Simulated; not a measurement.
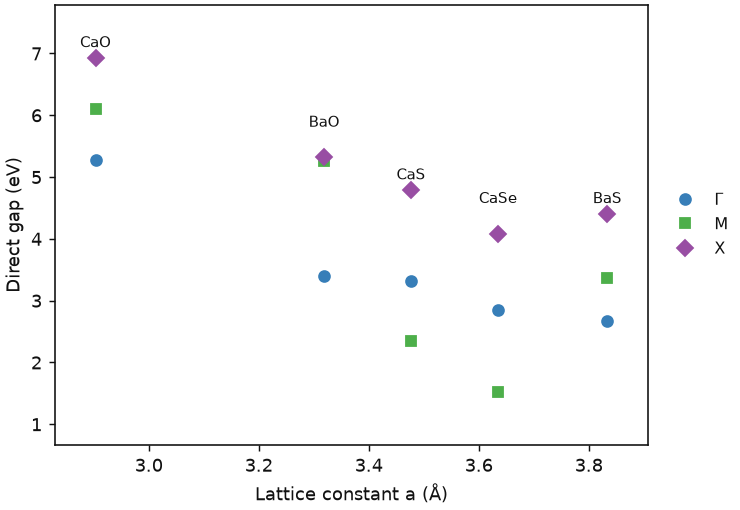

Direct gap at each named k point, for five CsCl-type crystals against the lattice constant, each in a cell relaxed with r2SCAN. All by the program with dielectric-dependent PBE0, without spin-orbit coupling, no moments; potentials: built-in PAW set.

> Does the value at Γ follow the lattice constant?

Closely: it falls by about 2.8 eV per Å (correlation −0.96). More than one element changes from compound to compound, so size isn't the only cause. The lowest value is 2.67 eV (BaS) and the highest 5.28 eV (CaO).

| compound | a (Å) | k mesh | Γ (eV) | M (eV) | X (eV) | smallest gap found (eV) |
| --- | --- | --- | --- | --- | --- | --- |
| CaO | 2.903 | 6×6×6 | 5.28 | 6.10 | 6.93 | 4.94 |
| BaO | 3.319 | 6×6×6 | 3.41 | 5.26 | 5.32 | 3.41 |
| CaS | 3.477 | 6×6×6 | 3.32 | 2.34 | 4.79 | 2.34 |
| CaSe | 3.635 | 6×6×6 | 2.86 | 1.52 | 4.08 | 1.52 |
| BaS | 3.834 | 4×4×4 | 2.67 | 3.37 | 4.40 | 2.58 |

The PAW data sets were made with another functional. Spin-orbit coupling is left out, which matters for Ba and Se. CaO, BaO, CaS and BaS: the k mesh is thin for exact exchange. The usual form of CaO is rocksalt. The usual form of BaO is rocksalt. The usual form of CaS is rocksalt. The usual form of CaSe is rocksalt. The usual form of BaS is rocksalt. In CaO and BaS the smallest gap is indirect or lies off these points.

Time and hardware: 5 timed runs behind this (inputs of 2 atoms) needed 21 s to 3 min of wall time each (median 53 s), on 2 threads of various AMD EPYC and Arm Neoverse processors (where recorded). Launch command: `dft run input.yaml --threads 2 --pin off --max-ram 2211MiB --backend cpu --events-out ev --progress --plain --runs-dir out`. Some hosts were shared with other jobs. The program was a development build.
